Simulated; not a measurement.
**AlGaN2: band-structure calculation (part 1 of 2)**

- system: AlGaN2 (8 atoms in the cell)
- method: DFT, r2SCAN, plane waves, PAW, no spin polarisation

The structure was built on a prototype by a generator; it need not be a known phase. The geometry comes from this level: r2SCAN.

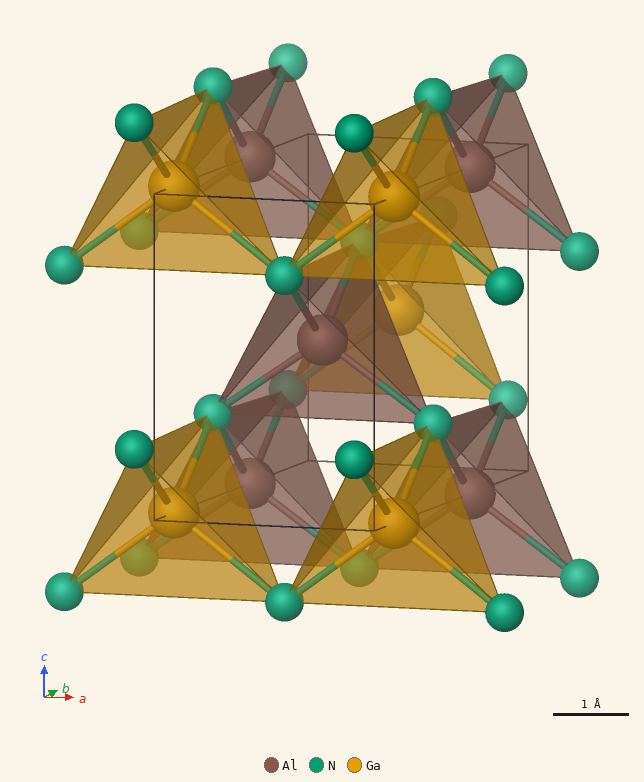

The structure as given in the input (polyhedral view of the cell of the calculation, seen slightly off an axis; polyhedra are completed across the faces of the cell). An atom can appear more than once, as a periodic image.

Summary

```json
{"quantity": "outcome", "value": "converged"}
{"quantity": "space group (tolerance 0.01 Å)", "value": "Pmn2₁ (31)"}
{"quantity": "electrons treated", "value": "52"}
{"quantity": "free energy", "value": "−10209.6127 eV"}
{"quantity": "Fermi energy", "value": "8.308 eV"}
{"quantity": "gap on the k-point mesh", "value": "3.23 eV"}
{"quantity": "pressure", "value": "0.00 GPa"}
{"quantity": "largest force (length of the vector)", "value": "0.002 eV/Å"}
{"quantity": "hardware", "value": "4 threads of Arm Neoverse V2, 24 GiB of memory available, shared host"}
{"quantity": "wall time", "value": "11 s (CPU time 42 s)"}
{"quantity": "peak memory", "value": "0.59 GiB"}
```

The input
```yaml
crystal:
  lattice:
    - [3.1346196861, 0.0, 0.0]
    - [0.0, 6.2702748783, 0.0]
    - [0.0, 0.0, 4.4328902441]
  atoms:
    - { symbol: Al, position: [0.0, 0.6221819137, -0.0005149541] }
    - { symbol: "N", position: [0.5, 0.6183183241, 0.7581730525] }
    - { symbol: Al, position: [0.5, 0.3778180863, 0.4994850459] }
    - { symbol: "N", position: [0.0, 0.3816816759, 0.2581730525] }
    - { symbol: Ga, position: [0.0, 0.1277942226, 0.0005431872] }
    - { symbol: "N", position: [0.5, 0.1310043333, 0.7417987144] }
    - { symbol: Ga, position: [0.5, 0.8722057774, 0.5005431872] }
    - { symbol: "N", position: [0.0, 0.8689956667, 0.2417987144] }
kpoints:
  mp_grid: { grid: [8, 4, 6] }
  band_path:
    path:
      - [0.0, 0.0, 0.0]
      - [0.5, 0.0, 0.0]
      - [0.5, 0.5, 0.0]
      - [0.0, 0.5, 0.0]
      - [0.0, 0.0, 0.5]
      - [0.5, 0.0, 0.5]
      - [0.5, 0.5, 0.5]
      - [0.0, 0.5, 0.5]
    npoints: 1
hamiltonian:
  xc: r2scan
scf:
  occupations: { method: fixed }
  n_extra_bands: 6
output:
  forces: true
  stress: true
  eigenvalues: true
  write_density: true
  write_potential: true
  elf: true
  volumetric_format: npy
```

Run as:
```bash
dft run input.yaml --threads 4 --pin off --max-ram 6451MiB --backend cpu --events-out ev --progress --plain --runs-dir out
```

Log
```
scf.n_extra_bands = 6 over 26 filled bands (N_el = 52.0): the run solves 32 bands
Engine: dft, aarch64-unknown-linux-gnu
Pseudopotentials: kind: paw
Pseudopotential: Al, paw, valence charge 3, recommended cutoff 500 eV (meta_gga), Al.paw
Pseudopotential: N, paw, valence charge 5, recommended cutoff 500 eV (meta_gga), N.paw
Pseudopotential: Ga, paw, valence charge 13, recommended cutoff 500 eV (meta_gga), Ga.paw
Functional definition: r2SCAN
  parameter k0 = 0.174
  parameter k1 = 0.065
  parameter a1 = 4.9479
  exchange = r2scan_x(k0 = k0, k1 = k1, a1 = a1)
  correlation = r2scan_c
Crystal: 8 atoms, lattice volume = 87.128 Å³
Basis set: ecut = 500 eV, 2189 PW (Γ), exchange–correlation on 96×192×144 points (64 copies of the dense FFT grid, shifted against one another)
Bands: 32, of which v1, the nominal top of the filled ones, is band 26 counted from 1 (25 counted from 0)
Symmetry: 4 space group operations
Space group: Pmn21 (ITA 31), of the structure as read, at distance tolerance 4.4e-5 Å
k-points: 60 of 192 (time reversal used)
Non-local potential: Al, projectors of the file, l = 0: 2, l = 1: 2, l = 2: 1
Non-local potential: N, projectors of the file, l = 0: 2, l = 1: 2, l = 2: 1
Non-local potential: Ga, projectors of the file, l = 0: 2, l = 1: 2, l = 2: 3, l = 3: 1
PAW form: soft (Blöchl's): semilocal exchange-correlation on the pseudo side does not see the compensation charge
PAW frozen core: Al, regenerated for the run's functional (the file was generated under x = pbe(κ = 0.804, μ = 0.2195149727645171), c = pbe(β = 0.06672455060314922))
PAW frozen core: N, regenerated for the run's functional (the file was generated under x = pbe(κ = 0.804, μ = 0.2195149727645171), c = pbe(β = 0.06672455060314922))
PAW frozen core: Ga, regenerated for the run's functional (the file was generated under x = pbe(κ = 0.804, μ = 0.2195149727645171), c = pbe(β = 0.06672455060314922))
PAW one-centre angular grid: Al, 302 points (default); XC on 160 Gauss nodes
PAW one-centre angular grid: N, 302 points (default); XC on 160 Gauss nodes
PAW one-centre angular grid: Ga, 590 points (default); XC on 160 Gauss nodes
Initial density: superposition of atomic densities (neutral atoms: chi_scale 0, normalization atom), corrected by the library's trained network
Initial wavefunctions: pseudopotential atomic-orbital guess
Functional: x = r2scan, c = r2scan; τ floored in thin density (d = 2e-4 eV/Å³)
SCF iter   1: F=—  HF=-10209.410476 eV  |F-HF|=—  |Δ(HF+E_count)|=         —  Δρ=9.85e-3  dr2=5.05e-2  dr2_τ=5.00e-1  ethr=1.77e-3  ⟨swp⟩=4.9  Hψ=7275  notcnv=0  defer=215
preconditioner: auto → Resta (q_TF=auto, 2.503 Å⁻¹)  ε∞=4.2  [insulator: Δε(μ)=3.221 eV  Ē_g=15.984 eV  n_scr=24 (ndim 8)  ℏωp=28.7 eV  f_vac=0.000  ε∞_Penn≈4.2]
SCF iter   2: F=—  HF=-10209.615246 eV  |F-HF|=—  |Δ(HF+E_count)|=   2.05e-1  Δρ=5.38e-3  dr2=1.94e-2  dr2_τ=3.70e-4  ethr=9.71e-5  ⟨swp⟩=3.0  Hψ=4236  notcnv=0  defer=240
SCF iter   3: F=—  HF=-10209.613041 eV  |F-HF|=—  |Δ(HF+E_count)|=   2.21e-3  Δρ=3.08e-3  dr2=4.19e-3  dr2_τ=2.50e-4  ethr=3.72e-5  ⟨swp⟩=2.6  Hψ=3117  notcnv=0  defer=240
SCF iter   4: F=—  HF=-10209.612678 eV  |F-HF|=—  |Δ(HF+E_count)|=   3.63e-4  Δρ=3.55e-4  dr2=1.10e-4  dr2_τ=4.33e-5  ethr=8.06e-6  ⟨swp⟩=3.0  Hψ=3487  notcnv=0  defer=239
SCF iter   5: F=—  HF=-10209.612693 eV  |F-HF|=—  |Δ(HF+E_count)|=   1.54e-5  Δρ=1.57e-4  dr2=1.32e-5  dr2_τ=1.62e-6  ethr=2.12e-7  ⟨swp⟩=2.0  Hψ=3331  notcnv=0  defer=203
SCF iter   6: F=—  HF=-10209.612700 eV  |F-HF|=—  |Δ(HF+E_count)|=   6.63e-6  Δρ=6.10e-5  dr2=3.54e-6  dr2_τ=4.99e-7  ethr=2.54e-8  ⟨swp⟩=2.3  Hψ=2963  notcnv=0  defer=143
SCF iter   7: F=—  HF=-10209.612699 eV  |F-HF|=—  |Δ(HF+E_count)|=   5.75e-7  Δρ=1.49e-5  dr2=2.15e-7  dr2_τ=2.08e-8  ethr=6.81e-9  ⟨swp⟩=2.0  Hψ=2514  notcnv=0  defer=142
SCF iter   8: F=-10209.612699 eV  HF=-10209.612699 eV  |F-HF|=1.68e-8  |Δ(HF+E_count)|=   2.33e-8  Δρ=6.08e-6  dr2=3.56e-8  dr2_τ=1.91e-9  ethr=1.92e-10  ⟨swp⟩=15.9  Hψ=14824  notcnv=0
SCF 1 converged in 8 iterations: F = -10209.612699 eV  dr2 = 3.56e-8
  greatest PAW one-centre occupation: 0.995 electrons in one spin orbital (limit 2), on the Ga atom at site 6 (counted from 0), in its partial waves of l = 2
```

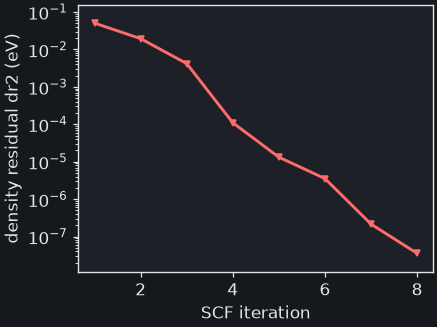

Convergence of the self-consistent field: density residual dr2 against the SCF iteration. The residual falls at every step.

```
NSCF: frozen V_eff on 8 k-points
SCF converged after 8 iterations
Free energy (F): -10209.612699 eV
Harris-Foulkes:  -10209.612699 eV  (|F-HF|=1.68e-8)
Internal energy: -10209.612699 eV  (E = F + TS)
E sigma→0 (E₀):  -10209.612699 eV
Fermi energy:    8.308370 eV
--- Per-component energies (eV) ---
  E_band       = -24.244979
  E_kinetic    = 815.077062
  E_local      = -5164.161786  (includes V_loc(G=0)·N_el)
  E_nonlocal   = 1061.362423
  E_hartree    = 2355.932150
  E_xc         = -441.216088
  E_vxc        = -525.542969  (∫ρ·V_xc dr)
  E_paw        = -5479.341227  (= ΣΔE_a)
  E_vpaw       = -951.343201  (= ΣTr[D̂ρ^β])
  E_aug_tail   = -0.000031  (compensation charges beyond the density's cutoff)
  E_vtau       = 28.493451  (kinetic-family band-sum trace: ∫τ·v_τ [+ j·A + Jᵃ·Aᵃ] dr)
  E_ewald      = -3355.720590
  E_core_change = -1.544614  (= ΣΔE_core)
  E_smearing   = -0.000000  (= −TS)
  E_closure    = -0.000000  (closes the sum)
  Σ components = -10209.612699   (vs F -10209.612699, Δ=0.00e0)
--- Forces (eV/Å), atoms counted from 1 ---
  atom   1  Al    -0.00000000    -0.00043799     0.00028704
  atom   2  N     -0.00000000     0.00045242     0.00108033
  atom   3  Al     0.00000000     0.00043799     0.00028704
  atom   4  N     -0.00000000    -0.00045242     0.00108033
  atom   5  Ga     0.00000000     0.00051820     0.00035385
  atom   6  N     -0.00000000    -0.00013762    -0.00171221
  atom   7  Ga     0.00000000    -0.00051820     0.00035385
  atom   8  N     -0.00000000     0.00013762    -0.00171221
  max |Σ_I F_I| component: 1.80e-5 eV/Å
--- Stress (GPa, compression-positive) ---
        0.003872       0.000000      -0.000000
        0.000000      -0.008428       0.000000
       -0.000000       0.000000      -0.001535
  P = ⅓ Tr σ = -0.0020 GPa (-0.020 kbar)
--- Band table (eV; the first three rows and the last of 60) ---
  k-point 0: bands = ["-8.1370", "-7.0520", "-6.8125", "-6.2419", "-5.2958", "-5.2605", "-5.1842", "-5.1397", "-5.0423", "-5.0390", "-5.0019", "-4.8355", "-4.4941", "-3.8880", "2.3793", "3.1964", "3.4202", "5.1757", "5.1870", "5.8204", "5.8609", "7.2218", "7.3490", "8.1180", "8.1505", "8.2528", "11.5406", "12.0175", "15.6112", "16.4419", "16.7151", "16.9779"]
  k-point 1: bands = ["-8.0212", "-7.0603", "-6.8029", "-6.3004", "-5.2900", "-5.2577", "-5.1754", "-5.1592", "-5.0396", "-5.0289", "-5.0010", "-4.8343", "-4.4657", "-4.0534", "2.3356", "2.6202", "3.2301", "5.7788", "5.8828", "5.9453", "6.0647", "7.2107", "7.3705", "7.4989", "7.9626", "8.0931", "12.2165", "12.3647", "15.4569", "16.2219", "16.7896", "16.8949"]
  k-point 2: bands = ["-7.7084", "-7.1157", "-6.7709", "-6.4804", "-5.2717", "-5.2395", "-5.1995", "-5.1653", "-5.0330", "-5.0133", "-5.0003", "-4.9000", "-4.4023", "-4.2845", "1.8044", "1.8724", "3.8907", "6.1027", "6.2919", "6.3204", "6.8973", "7.0824", "7.1137", "7.4262", "7.4960", "7.7430", "13.2472", "13.3257", "14.9254", "15.3949", "17.0827", "17.5304"]
  k-point 59: bands = ["-7.0072", "-7.0072", "-6.2541", "-6.2541", "-5.2289", "-5.2289", "-5.1067", "-5.1067", "-5.0080", "-5.0080", "-4.5778", "-4.5778", "-3.7435", "-3.7435", "1.9903", "1.9903", "2.5891", "2.5891", "5.2929", "5.2929", "5.6616", "5.6616", "6.5277", "6.5277", "6.8050", "6.8050", "15.6093", "15.6093", "15.9323", "15.9323", "16.1727", "16.1727"]
```

File bands.tsv
```
# k_distance	band_0	band_1	band_2	band_3	band_4	band_5	band_6	band_7	band_8	band_9	band_10	band_11	band_12	band_13	band_14	band_15	band_16	band_17	band_18	band_19	band_20	band_21	band_22	band_23	band_24	band_25	band_26	band_27	band_28	band_29	band_30	band_31
# fermi_ev = 8.308370
# lock_threshold_ev = 1e-6
# [0, 0, 0] at k_distance = 0.000000
# [0.5, 0, 0] at k_distance = 1.002225
# [0.5, 0.5, 0] at k_distance = 1.503254
# [0, 0.5, 0] at k_distance = 2.505478
# [0, 0, 0.5] at k_distance = 3.373400
# [0.5, 0, 0.5] at k_distance = 4.375624
# [0.5, 0.5, 0.5] at k_distance = 4.876654
# [0, 0.5, 0.5] at k_distance = 5.878878
# levels_relative_to = fermi_ev
# free_energy_ev = -10209.612699
# largest_residual_norms_ev = 4.542e-4 3.771e-4 4.207e-4 4.493e-4 1.566e-3 1.787e-3 1.689e-3 1.897e-3 1.395e-3 2.005e-3 1.004e-3 1.126e-3 1.826e-4 1.873e-4 5.752e-4 5.805e-4 9.587e-4 9.459e-4 8.808e-4 9.421e-4 7.820e-4 8.321e-4 7.444e-4 6.188e-4 6.560e-4 1.260e-3 7.461e-4 8.447e-4 8.287e-4 1.387e-3 8.311e-4 2.099e-3
0.000000	-16.445416	-15.360384	-15.120828	-14.550238	-13.604148	-13.568835	-13.492577	-13.448062	-13.350636	-13.347344	-13.310239	-13.143829	-12.802488	-12.196390	-5.929034	-5.111985	-4.888136	-3.132626	-3.121412	-2.488002	-2.447512	-1.086547	-0.959387	-0.190373	-0.157884	-0.055579	3.232196	3.709126	7.302784	8.133533	8.406778	8.669567
```
